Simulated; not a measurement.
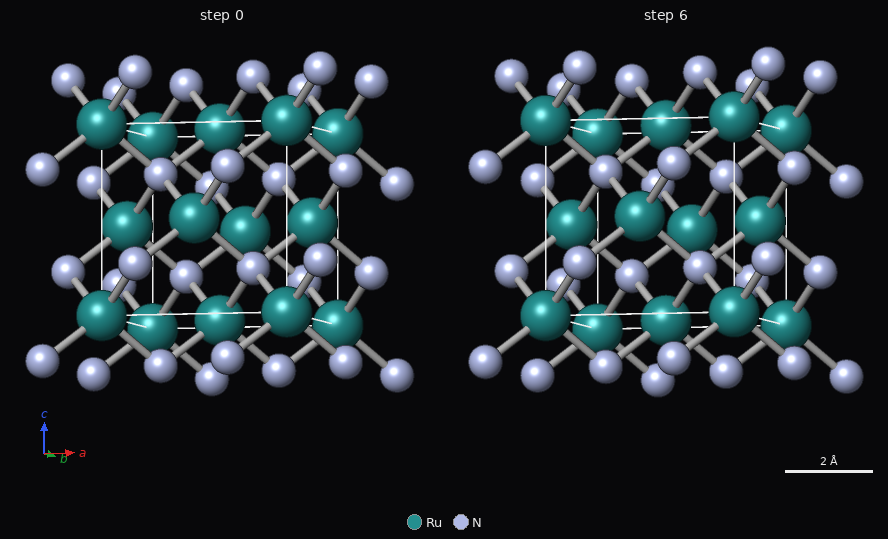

The structure of solid RuN (a generated structure, set up in F-43m) before (left) and after (right) a relaxation, at one scale.

Style: ball-and-stick. Shown: the conventional cell (4 times the calculation's cell), from a free direction. Lengths and directions refer to the drawn axes.

Case: cell and atoms relaxed from a first guess.

All numbers below come from an electronic-structure code, DFT, PBE, PAW with the program's default frozen-core files, scalar-relativistic.

Input file:
```yaml
crystal:
  lattice:
    - [0.0, 2.2322827293, 2.2322827293]
    - [2.2322827293, 0.0, 2.2322827293]
    - [2.2322827293, 2.2322827293, 0.0]
  atoms:
    - { symbol: Ru, position: [0.0, 0.0, 0.0] }
    - { symbol: "N", position: [0.25, 0.25, 0.25] }
kpoints:
  mp_grid: { grid: [14, 14, 14] }
scf:
  occupations: { method: fermi_dirac, width: 0.08 }
hamiltonian:
  xc: pbe
  pseudopotentials: { kind: paw }
output:
  forces: true
  stress: true
  write_density: true
  write_potential: true
  elf: true
  volumetric_format: npy
relax:
  f_tol: 0.005
  max_steps: 80
  cell: {}
```

Run as
```bash
dft run input.yaml --threads 1 --pin off --max-ram 2048MiB --backend cpu --events-out ev --progress --plain --runs-dir out
```

What changed between the two?

Answer. The atoms keep their places relative to the cell (all moves are under 0.005 Å). The volume changes by +5.7 %, with a = b = c 4.465 → 4.547 Å (+1.8 %). Among the contacts that change: Ru1–N2 1.933 → 1.969 Å. The space group stays F-43m (No. 216). The energy falls by 30.5 meV per atom in 4 accepted moves (6 points after the start). All forces vanish by symmetry, so only the cell relaxes. Pressure: 16.37 GPa at the start and 0.01 GPa at the end. At 2 points the geometry stayed and the basis and grid were re-selected for the new cell (energy shift of 2.2 meV per atom at most each time).

Cost: the run behind this (2 atoms in its input) took 26 s of wall time on one thread of Arm Neoverse V1, with a peak memory of 0.34 GiB. The host was shared, and the program was a development build.
